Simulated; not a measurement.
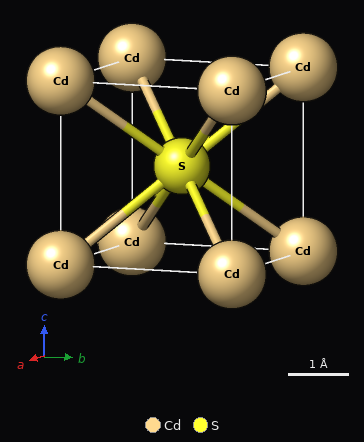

The structure as given in the input (ball-and-stick view of the cell of the calculation, seen slightly off an axis). Near neighbours in the crystal (not all of them lie inside the picture): Cd has 8 S at 2.72 Å; S has 8 Cd at 2.72 Å.

Run report: CdS, geometry relaxation

CdS (Pm-3m, 2 atoms in the cell), computed with DFT, PBE, PAW with the program's default frozen-core files, scalar-relativistic, no spin polarisation.

The structure was built on a prototype by a generator; it need not be a known phase. Its volume is 0.75 times that of the source entry. It belongs to a series of runs on one base structure; here: CsCl relaxed under pressure, PAW files.

## Input file
```yaml
crystal:
  lattice:
    - [3.1397824925, 0.0, 0.0]
    - [0.0, 3.1397824925, 0.0]
    - [0.0, 0.0, 3.1397824925]
  atoms:
    - { symbol: Cd, position: [0.0, 0.0, 0.0] }
    - { symbol: S, position: [0.5, 0.5, 0.5] }
kpoints:
  mp_grid: { grid: [14, 14, 14] }
scf:
  occupations: { method: fermi_dirac, width: 0.08 }
hamiltonian:
  xc: pbe
  pseudopotentials: { kind: paw }
output:
  forces: true
  stress: true
  eigenvalues: true
  write_density: true
  write_potential: true
  elf: true
  volumetric_format: npy
relax:
  f_tol: 0.005
  max_steps: 40
  cell: { p_target: 32.0, stress_tol: 0.03 }
```

Run on 1 thread of Intel Xeon (Granite Rapids), 64 GiB of memory available, shared host.

Launched with:
```bash
dft run input.yaml --threads 1 --pin off --max-ram 3584MiB --backend cpu --events-out ev --progress --plain --runs-dir out
```

## The program's output
```
Engine: dft, x86_64-unknown-linux-gnu
Pseudopotentials: kind: paw
Pseudopotential: Cd, paw, valence charge 20, recommended cutoff 420 eV (normal), Cd.paw
Pseudopotential: S, paw, valence charge 6, recommended cutoff 420 eV (normal), S.paw
Functional definition: PBE
  parameter kappa = 0.804
  parameter beta = 0.06672455060314922
  exchange = pbe_x(kappa = kappa, mu = beta*pi^2/3)
  correlation = pbe_c(beta = beta)
Crystal: 2 atoms, lattice volume = 30.953 Å³
Basis set: ecut = 420 eV, 619 PW (Γ), exchange–correlation on 48×48×48 points (8 copies of the dense FFT grid, shifted against one another)
Bands: 17, of which v1, the nominal top of the filled ones, is band 13 counted from 1 (12 counted from 0)
Symmetry: 48 space group operations
Space group: Pm-3m (ITA 221), of the structure as read, at distance tolerance 3.1e-5 Å
k-points: 120 of 2744
Non-local potential: Cd, projectors of the file, l = 0: 3, l = 1: 2, l = 2: 2, l = 3: 1
Non-local potential: S, projectors of the file, l = 0: 2, l = 1: 2, l = 2: 2
PAW form: soft (Blöchl's): semilocal exchange-correlation on the pseudo side does not see the compensation charge
PAW one-centre angular grid: Cd, 590 points (default); XC on 64 Gauss nodes
PAW one-centre angular grid: S, 110 points (default); XC on 64 Gauss nodes
Initial density: superposition of atomic densities (neutral atoms: chi_scale 0, normalization atom), corrected by the library's trained network
Initial wavefunctions: pseudopotential atomic-orbital guess
Functional: x = pbe(κ = 0.804, μ = 0.2195149727645171), c = pbe(β = 0.06672455060314922)
SCF iter   1: F=—  HF=-9155.894971 eV  |F-HF|=—  |Δ(HF+E_count)|=         —  Δρ=5.06e-3  dr2=1.24e-2  ethr=1.77e-3  ⟨swp⟩=4.5  Hψ=9513  notcnv=0
preconditioner: auto → none  [metal: Δε(μ)=0.015 eV  Ē_g=13.529 eV  σ=0.080 eV  W_gap=0.05  n_scr=6 (ndim 8)  ℏωp=28.3 eV  f_vac=0.000  D(μ)=1.01/eV (n_scr^D=6)  sad-step TF]
SCF iter   2: F=—  HF=-9155.893563 eV  |F-HF|=—  |Δ(HF+E_count)|=   1.41e-3  Δρ=3.56e-3  dr2=6.59e-3  ethr=4.77e-5  ⟨swp⟩=1.0  Hψ=3000  notcnv=0
SCF iter   3: F=—  HF=-9155.891831 eV  |F-HF|=—  |Δ(HF+E_count)|=   1.73e-3  Δρ=8.78e-4  dr2=1.80e-4  ethr=2.53e-5  ⟨swp⟩=2.0  Hψ=2419  notcnv=0
SCF iter   4: F=—  HF=-9155.891792 eV  |F-HF|=—  |Δ(HF+E_count)|=   3.93e-5  Δρ=3.65e-4  dr2=4.13e-5  ethr=6.93e-7  ⟨swp⟩=2.0  Hψ=3360  notcnv=0
SCF iter   5: F=—  HF=-9155.891817 eV  |F-HF|=—  |Δ(HF+E_count)|=   2.49e-5  Δρ=4.09e-5  dr2=3.67e-7  ethr=1.59e-7  ⟨swp⟩=2.0  Hψ=2998  notcnv=0
SCF iter   6: F=-9155.891817 eV  HF=-9155.891817 eV  |F-HF|=3.28e-9  |Δ(HF+E_count)|=   1.86e-7  Δρ=6.23e-6  dr2=5.68e-9  ethr=3.85e-10  ⟨swp⟩=8.7  Hψ=13265  notcnv=0
SCF 1 converged in 6 iterations: F = -9155.891817 eV  dr2 = 5.68e-9
  greatest PAW one-centre occupation: 1.000 electrons in one spin orbital (limit 2), on the Cd atom at site 0 (counted from 0), in its partial waves of l = 0
relax step   1: F+E_penalty+E_count = -9155.89181728 eV  Δ(F+E_penalty+E_count) = +0.000e0 eV  max|allowed force component| = 2.991e-30 eV/Å  Δτ_max = 0.0000 Å  P = +30.774 GPa  Ω = 30.953 Å³  (6 SCF iters, dr2 threshold 1.00e-7 eV, accepted)
Crystal: 2 atoms, lattice volume = 30.530 Å³
Initial density: handed on by an earlier stage of this run
Initial wavefunctions: those handed on with the density
iter 1 solved again at ethr=6.25e-7 eV; its pass at ethr=3.10e-3 eV (dr2=1.62e-4 eV) is discarded
SCF iter   1: F=—  HF=-9155.807130 eV  |F-HF|=—  |Δ(HF+E_count)|=         —  Δρ=6.68e-4  dr2=1.82e-4  ethr=6.25e-7  ⟨swp⟩=1.9  Hψ=12041  notcnv=0
preconditioner: auto → none  [metal: Δε(μ)=0.010 eV  Ē_g=13.624 eV  σ=0.080 eV  W_gap=0.03  n_scr=6 (ndim 8)  ℏωp=28.5 eV  f_vac=0.000  D(μ)=1.06/eV (n_scr^D=6)]
SCF iter   2: F=—  HF=-9155.807105 eV  |F-HF|=—  |Δ(HF+E_count)|=   2.51e-5  Δρ=2.75e-4  dr2=3.03e-5  ethr=6.25e-7  ⟨swp⟩=1.8  Hψ=2274  notcnv=0
SCF iter   3: F=—  HF=-9155.807098 eV  |F-HF|=—  |Δ(HF+E_count)|=   7.70e-6  Δρ=8.45e-5  dr2=1.90e-6  ethr=1.16e-7  ⟨swp⟩=2.1  Hψ=2779  notcnv=0
iter 4 did not close the SCF: its close was put off for the readings that it lacked (scf_convergence_deferred on its scf_iter line)
SCF iter   4: F=-9155.807097 eV  HF=-9155.807097 eV  |F-HF|=1.89e-8  |Δ(HF+E_count)|=   4.96e-7  Δρ=2.28e-5  dr2=7.64e-8  ethr=7.32e-9  ⟨swp⟩=2.2  Hψ=3239  notcnv=0
iter 5 did not close the SCF: its close was put off for the readings that it lacked (scf_convergence_deferred on its scf_iter line)
SCF iter   5: F=-9155.807097 eV  HF=-9155.807097 eV  |F-HF|=6.66e-10  |Δ(HF+E_count)|=   2.96e-8  Δρ=2.37e-6  dr2=7.04e-10  ethr=2.94e-10  ⟨swp⟩=2.8  Hψ=3548  notcnv=0
SCF iter   6: F=-9155.807097 eV  HF=-9155.807097 eV  |F-HF|=3.64e-12  |Δ(HF+E_count)|=  7.60e-10  Δρ=1.56e-7  dr2=3.69e-12  ethr=2.71e-12  ⟨swp⟩=3.3  Hψ=8856  notcnv=0
SCF 2 converged in 6 iterations: F = -9155.807097 eV  dr2 = 3.69e-12
relax step   2: F+E_penalty+E_count = -9155.80709704 eV  Δ(F+E_penalty+E_count) = +8.472e-2 eV  max|allowed force component| = 3.780e-31 eV/Å  Δτ_max = 0.0000 Å  P = +33.540 GPa  Ω = 30.530 Å³  energy of the carried Pulay correction = +1.656e-4 eV  (6 SCF iters, dr2 threshold 2.00e-7 eV, rejected (line search))
Crystal: 2 atoms, lattice volume = 30.764 Å³
iter 1 solved again at ethr=1.89e-7 eV; its pass at ethr=3.10e-3 eV (dr2=4.90e-5 eV) is discarded
SCF iter   1: F=—  HF=-9155.854865 eV  |F-HF|=—  |Δ(HF+E_count)|=         —  Δρ=3.72e-4  dr2=5.75e-5  ethr=1.89e-7  ⟨swp⟩=2.0  Hψ=11751  notcnv=0
preconditioner: auto → none  [metal: Δε(μ)=0.001 eV  Ē_g=13.586 eV  σ=0.080 eV  W_gap=0.00  n_scr=6 (ndim 8)  ℏωp=28.4 eV  f_vac=0.000  D(μ)=1.08/eV (n_scr^D=6)]
SCF iter   2: F=—  HF=-9155.854879 eV  |F-HF|=—  |Δ(HF+E_count)|=   1.45e-5  Δρ=1.54e-4  dr2=9.59e-6  ethr=1.89e-7  ⟨swp⟩=1.9  Hψ=2387  notcnv=0
SCF iter   3: F=—  HF=-9155.854847 eV  |F-HF|=—  |Δ(HF+E_count)|=   3.25e-5  Δρ=4.90e-5  dr2=6.46e-7  ethr=3.69e-8  ⟨swp⟩=2.1  Hψ=2864  notcnv=0
SCF iter   4: F=—  HF=-9155.854870 eV  |F-HF|=—  |Δ(HF+E_count)|=   2.34e-5  Δρ=1.28e-5  dr2=2.43e-8  ethr=2.48e-9  ⟨swp⟩=2.2  Hψ=3290  notcnv=0
SCF iter   5: F=—  HF=-9155.854870 eV  |F-HF|=—  |Δ(HF+E_count)|=   9.75e-9  Δρ=1.22e-6  dr2=1.94e-10  ethr=9.34e-11  ⟨swp⟩=2.7  Hψ=3554  notcnv=0
SCF iter   6: F=-9155.854870 eV  HF=-9155.854870 eV  |F-HF|=7.28e-12  |Δ(HF+E_count)|=  2.00e-10  Δρ=9.73e-8  dr2=1.31e-12  ethr=1.00e-12  ⟨swp⟩=3.2  Hψ=8789  notcnv=0
SCF 3 converged in 6 iterations: F = -9155.854870 eV  dr2 = 1.31e-12
relax step   3: F+E_penalty+E_count = -9155.85487027 eV  Δ(F+E_penalty+E_count) = +3.695e-2 eV  max|allowed force component| = 7.231e-31 eV/Å  Δτ_max = 0.0000 Å  P = +31.987 GPa  Ω = 30.764 Å³  energy of the carried Pulay correction = +7.370e-5 eV  (6 SCF iters, accepted)
Initial wavefunctions: pseudopotential atomic-orbital guess (no wavefunctions were taken with the density)
iter 1 solved again at ethr=1.91e-8 eV; its pass at ethr=3.10e-3 eV (dr2=4.97e-6 eV) is discarded
SCF iter   1: F=—  HF=-9155.854751 eV  |F-HF|=—  |Δ(HF+E_count)|=         —  Δρ=1.70e-5  dr2=1.53e-8  ethr=1.91e-8  ⟨swp⟩=3.0  Hψ=15144  notcnv=0
preconditioner: auto → none  [metal: Δε(μ)=0.012 eV  Ē_g=13.585 eV  σ=0.080 eV  W_gap=0.04  n_scr=6 (ndim 8)  ℏωp=28.4 eV  f_vac=0.000  D(μ)=1.07/eV (n_scr^D=6)]
SCF iter   2: F=—  HF=-9155.854795 eV  |F-HF|=—  |Δ(HF+E_count)|=   4.40e-5  Δρ=7.42e-6  dr2=4.12e-9  ethr=5.87e-11  ⟨swp⟩=2.0  Hψ=3585  notcnv=0
SCF iter   3: F=—  HF=-9155.854795 eV  |F-HF|=—  |Δ(HF+E_count)|=   2.21e-9  Δρ=2.58e-6  dr2=5.74e-10  ethr=1.58e-11  ⟨swp⟩=2.0  Hψ=2790  notcnv=0
SCF iter   4: F=—  HF=-9155.854795 eV  |F-HF|=—  |Δ(HF+E_count)|=  1.16e-10  Δρ=3.54e-7  dr2=1.19e-11  ethr=2.21e-12  ⟨swp⟩=2.0  Hψ=3327  notcnv=0
iter 5 did not close the SCF: its close was put off for the readings that it lacked (scf_convergence_deferred on its scf_iter line)
SCF iter   5: F=-9155.854795 eV  HF=-9155.854795 eV  |F-HF|=1.82e-12  |Δ(HF+E_count)|=  9.09e-12  Δρ=5.63e-8  dr2=3.25e-13  ethr=1.00e-12  ⟨swp⟩=1.0  Hψ=2040  notcnv=0
iter 6 did not close the SCF: its close was put off for the readings that it lacked (scf_convergence_deferred on its scf_iter line)
SCF iter   6: F=-9155.854795 eV  HF=-9155.854795 eV  |F-HF|=0.00e0  |Δ(HF+E_count)|=  1.82e-12  Δρ=1.16e-8  dr2=1.71e-14  ethr=1.00e-12  ⟨swp⟩=1.0  Hψ=2040  notcnv=0
iter 7 did not close the SCF: its close was put off for the readings that it lacked (scf_convergence_deferred on its scf_iter line)
SCF iter   7: F=-9155.854795 eV  HF=-9155.854795 eV  |F-HF|=1.82e-12  |Δ(HF+E_count)|=    0.00e0  Δρ=1.89e-9  dr2=8.82e-16  ethr=1.00e-12  ⟨swp⟩=1.0  Hψ=2040  notcnv=0
iter 8 did not close the SCF: its close was put off for the readings that it lacked (scf_convergence_deferred on its scf_iter line)
SCF iter   8: F=-9155.854795 eV  HF=-9155.854795 eV  |F-HF|=0.00e0  |Δ(HF+E_count)|=  1.82e-12  Δρ=5.68e-10  dr2=5.97e-17  ethr=1.00e-12  ⟨swp⟩=1.0  Hψ=2040  notcnv=0
SCF iter   9: F=-9155.854795 eV  HF=-9155.854795 eV  |F-HF|=3.64e-12  |Δ(HF+E_count)|=  1.82e-12  Δρ=6.37e-11  dr2=5.64e-19  ethr=1.00e-12  ⟨swp⟩=1.0  Hψ=4560  notcnv=0
SCF 4 converged in 9 iterations: F = -9155.854795 eV  dr2 = 5.64e-19
relax step   4: F+E_penalty+E_count = -9155.85479477 eV  Δ(F+E_penalty+E_count) = +7.550e-5 eV  max|allowed force component| = 1.381e-30 eV/Å  Δτ_max = 0.0000 Å  P = +31.988 GPa  Ω = 30.764 Å³  stress off target by 1.20e-2 GPa  SCF on the basis re-selected at this cell (its energy is not comparable with the rows above)  (9 SCF iters)
```

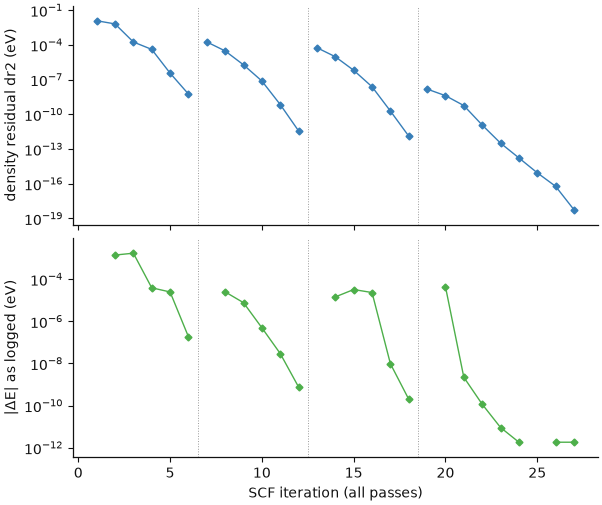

Convergence of the self-consistent field: density residual dr2 and size of the energy change against the SCF iteration. The dotted lines part the SCF passes of the relaxation: geometry steps, rejected trials and re-solves on a re-selected basis. The passes take 6, 6, 6 and 9 iterations.

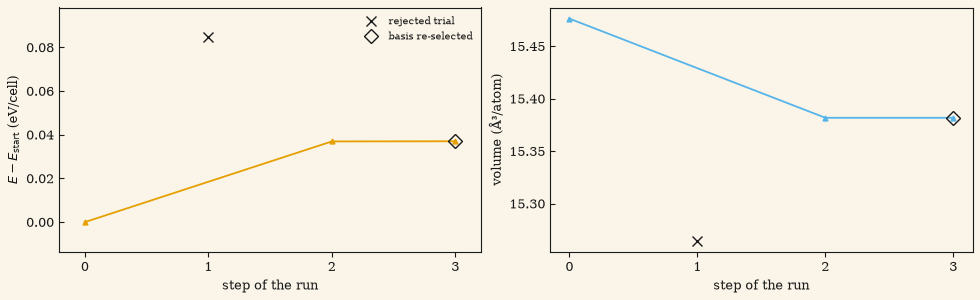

Progress of the relaxation, step by step (the first geometry is step 0 here and step 1 in the log). No atom moves by more than 0.005 Å relative to the cell. Cell: a = b = c 3.140 → 3.133 Å (−0.2 %). Volume −0.6 %. Among the contacts that change: Cd1–S2 2.719 → 2.714 Å. The space group stays Pm-3m (No. 221). Over 2 geometry steps the energy rises by 36.9 meV per cell of the calculation. All forces vanish by symmetry, so only the cell relaxes. Pressure: 30.77 GPa at the start and 31.99 GPa at the end. The line search rejected the trial step at point 1 (counted from 0) and went back. A last SCF at the same geometry on a re-selected plane-wave basis shifts the energy by +0.1 meV per cell of the calculation. (Atoms are counted from 1 in the order of the input.)

```
basis re-selected at this cell: Δ(F+E_penalty+E_count) = +7.550e-5 eV, ΔP = +0.001 GPa vs the last step (what re-selecting the basis moved, of the pressure what is left beyond the Pulay correction that the steps carried, after the strain that the cell walked since its last selection, with what the two solves' SCF thresholds leave and, on support functions, any second-order correction that the steps lacked; it is no measure of the basis error at this ecutwfc). This SCF's stress stands 1.20e-2 GPa from its target on what of the cell is left free (relax.cell.stress_tol is 3.00e-2 GPa) and its largest allowed force component is 1.38e-30 eV/Å (relax.f_tol is 5.00e-3 eV/Å): within both
SCF converged after 9 iterations
Free energy (F): -9155.854795 eV
Harris-Foulkes:  -9155.854795 eV  (|F-HF|=3.64e-12)
Internal energy: -9155.832376 eV  (E = F + TS)
E sigma→0 (E₀):  -9155.843586 eV
Entropy (-TS):   -0.022418 eV (-11.209 meV/atom)
Fermi energy:    15.636067 eV
--- Per-component energies (eV) ---
  E_band       = -318.253761
  E_kinetic    = 619.227205
  E_local      = -3043.696334  (includes V_loc(G=0)·N_el)
  E_nonlocal   = 63.770113
  E_hartree    = 1450.964172
  E_xc         = -276.930816
  E_vxc        = -313.322925  (∫ρ·V_xc dr)
  E_paw        = -4684.425065  (= ΣΔE_a)
  E_vpaw       = -546.160179  (= ΣTr[D̂ρ^β])
  E_aug_tail   = 0.000015  (compensation charges beyond the density's cutoff)
  E_ewald      = -3284.741667
  E_smearing   = -0.022418  (= −TS)
  E_closure    = 0.000000  (closes the sum)
  Σ components = -9155.854795   (vs F -9155.854795, Δ=0.00e0)
--- Forces (eV/Å), atoms counted from 1 ---
  atom   1  Cd     0.00000000    -0.00000000    -0.00000000
  atom   2  S      0.00000000    -0.00000000    -0.00000000
  max |Σ_I F_I| component: 4.60e-30 eV/Å
--- Stress (GPa, compression-positive) ---
       31.988025      -0.000000      -0.000000
       -0.000000      31.988025       0.000000
       -0.000000       0.000000      31.988025
  P = ⅓ Tr σ = 31.9880 GPa (319.880 kbar)
--- Band table (eV; the first three rows and the last of 120) ---
  k-point 0: bands = ["-87.1586", "-48.2319", "-48.2319", "-48.2319", "0.2443", "6.0654", "6.0654", "7.1167", "7.1167", "7.1167", "13.8881", "13.8881", "13.8881", "15.8850", "21.9765", "21.9765", "29.9133"]
  k-point 1: bands = ["-87.1586", "-48.2329", "-48.2319", "-48.2319", "0.3047", "6.0726", "6.0885", "7.0866", "7.0866", "7.1193", "13.2453", "13.9701", "13.9701", "16.3887", "21.9765", "22.2427", "28.8074"]
  k-point 2: bands = ["-87.1585", "-48.2355", "-48.2317", "-48.2317", "0.4818", "6.0928", "6.1463", "7.0045", "7.0045", "7.1268", "12.0984", "14.2045", "14.2045", "17.1556", "21.9764", "22.9466", "27.3758"]
  k-point 119: bands = ["-87.1559", "-48.2479", "-48.2479", "-48.2479", "4.3784", "5.6399", "5.6399", "5.6399", "7.4982", "7.4982", "13.3775", "13.3775", "13.3775", "16.6294", "16.6294", "16.6294", "19.8781"]
--- Relaxed structure (3 steps of the walk, 2 accepted, 1 SCFs on fresh bases) ---
  F+E_penalty+E_count = -9155.85479477 eV   max|allowed force component| = 1.381e-30 eV/Å   (the final SCF, on the basis selected at the relaxed cell)
  cell:  # Å, volume = 30.7637 Å³
    - [3.133377674309646, -1.0030885127016853e-35, 0.0]
    - [-4.012354050806741e-35, 3.133377674309646, 8.024708101613482e-36]
    - [-6.419766481290786e-35, -8.024708101613482e-36, 3.133377674309646]
  atoms:
    - { symbol: Cd, position: [-1.743376217729775e-48, 4.3584405443244376e-49, 4.3584405443244376e-49] }
    - { symbol: S, position: [0.49999999999999994, 0.49999999999999994, 0.49999999999999994] }
```

## File v_z.tsv
```
# z_ang	v_es[eV]	v_tot[eV]
# format = dft-planar-average/11
# xc	pbe
# density_cutoff_ev	1680
# datasets	Cd=:simpson_from_first_knot:soft	S=:simpson_from_first_knot:soft
# lattice	3.133377674	-0.000000000	0.000000000
# lattice	-0.000000000	3.133377674	0.000000000
# lattice	-0.000000000	-0.000000000	3.133377674
# sites	2
# site	48	-0.000000000	0.000000000	0.000000000
# site	16	1.566688837	1.566688837	1.566688837
0.000000	7.281011e0	-5.617608e0
0.130557	7.478767e0	-5.285985e0
0.261115	8.015269e0	-4.508388e0
0.391672	8.764015e0	-3.504887e0
0.522230	9.587946e0	-2.401315e0
0.652787	1.033798e1	-1.401917e0
0.783344	1.072493e1	-8.105122e-1
0.913902	1.051702e1	-9.002732e-1
1.044459	9.814485e0	-1.596941e0
1.175017	9.003896e0	-2.578261e0
1.305574	8.465362e0	-3.430169e0
1.436131	8.224730e0	-3.952414e0
1.566689	8.158522e0	-4.132515e0
1.697246	8.224730e0	-3.952414e0
1.827804	8.465362e0	-3.430169e0
1.958361	9.003896e0	-2.578261e0
2.088918	9.814485e0	-1.596941e0
2.219476	1.051702e1	-9.002732e-1
2.350033	1.072493e1	-8.105122e-1
2.480591	1.033798e1	-1.401917e0
2.611148	9.587946e0	-2.401315e0
2.741705	8.764015e0	-3.504887e0
2.872263	8.015269e0	-4.508388e0
3.002820	7.478767e0	-5.285985e0
```

## Trajectory as extended XYZ (Å, eV, eV/Å), 4 frames, from step=1 to step=4
```
2
Lattice="3.1398 0.0000 0.0000 0.0000 3.1398 0.0000 0.0000 0.0000 3.1398" Properties=species:S:1:pos:R:3:forces:R:3 step=1 energy=-9155.89182 pressure_GPa=30.77
Cd    0.0000    0.0000    0.0000    0.0000   0.0000   0.0000
S     1.5699    1.5699    1.5699    0.0000   0.0000   0.0000
2
Lattice="3.1254 0.0000 0.0000 0.0000 3.1254 0.0000 0.0000 0.0000 3.1254" Properties=species:S:1:pos:R:3:forces:R:3 step=2 energy=-9155.80710 pressure_GPa=33.54 accepted=F
Cd    0.0000    0.0000    0.0000    0.0000   0.0000   0.0000
S     1.5627    1.5627    1.5627    0.0000   0.0000   0.0000
2
Lattice="3.1334 0.0000 0.0000 0.0000 3.1334 0.0000 0.0000 0.0000 3.1334" Properties=species:S:1:pos:R:3:forces:R:3 step=3 energy=-9155.85487 pressure_GPa=31.99
Cd    0.0000    0.0000    0.0000    0.0000   0.0000   0.0000
S     1.5667    1.5667    1.5667    0.0000   0.0000   0.0000
2
Lattice="3.1334 0.0000 0.0000 0.0000 3.1334 0.0000 0.0000 0.0000 3.1334" Properties=species:S:1:pos:R:3:forces:R:3 step=4 energy=-9155.85479 pressure_GPa=31.99
Cd    0.0000    0.0000    0.0000    0.0000   0.0000   0.0000
S     1.5667    1.5667    1.5667    0.0000   0.0000   0.0000
```

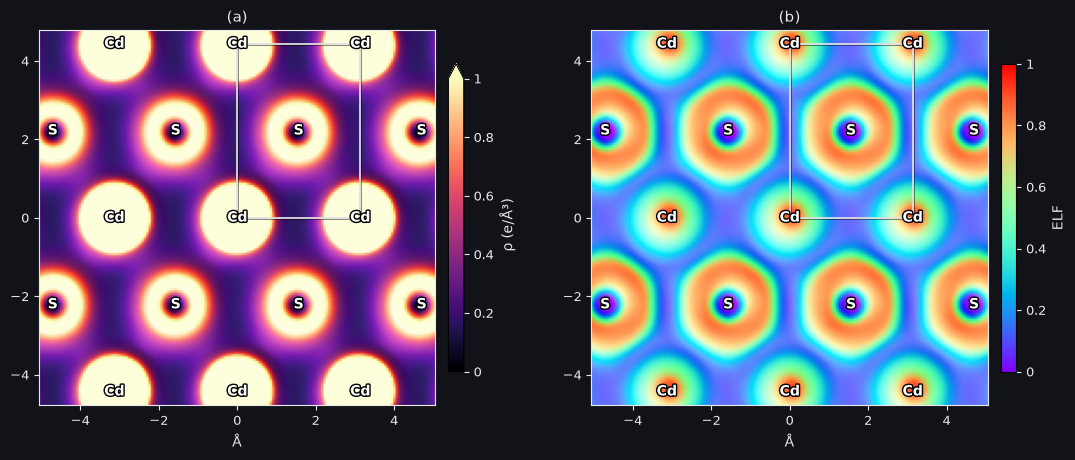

(a) valence electron density; (b) ELF on the (11̄0) plane of the conventional cell. Cd–S (2.71 Å): ρ is about 0.29 e/Å³ halfway; the ELF peaks at about 0.85 in the valence shell of S, 0.8 Å from its nucleus, and drops to about 0.15 between the two atoms (a polar contact without a shared pair, in a metal). Away from the nuclei the density in this plane falls to 0.13 e/Å³ at its lowest. The strong features right at Cd lie inside the PAW spheres (semicore, d or f shells) and say nothing about bonding. In a PAW calculation such maps are meaningful between the atoms, not at the nuclei.

## Summary

- outcome: converged
- space group (tolerance 0.01 Å): Pm-3m (221)
- electrons treated: 26
- free energy: −9155.8548 eV
- Fermi energy: 15.636 eV
- pressure: 31.99 GPa
- final volume: 30.76 Å³
- largest force (length of the vector) at the end: under 0.001 eV/Å
- final cell: a = 3.133 Å, b = 3.133 Å, c = 3.133 Å, α = 90.00°, β = 90.00°, γ = 90.00°
- wall time: 9.2 s
- peak memory: 0.41 GiB

The cell was relaxed to the target pressure of the input; what is minimised is then the enthalpy E + pV.
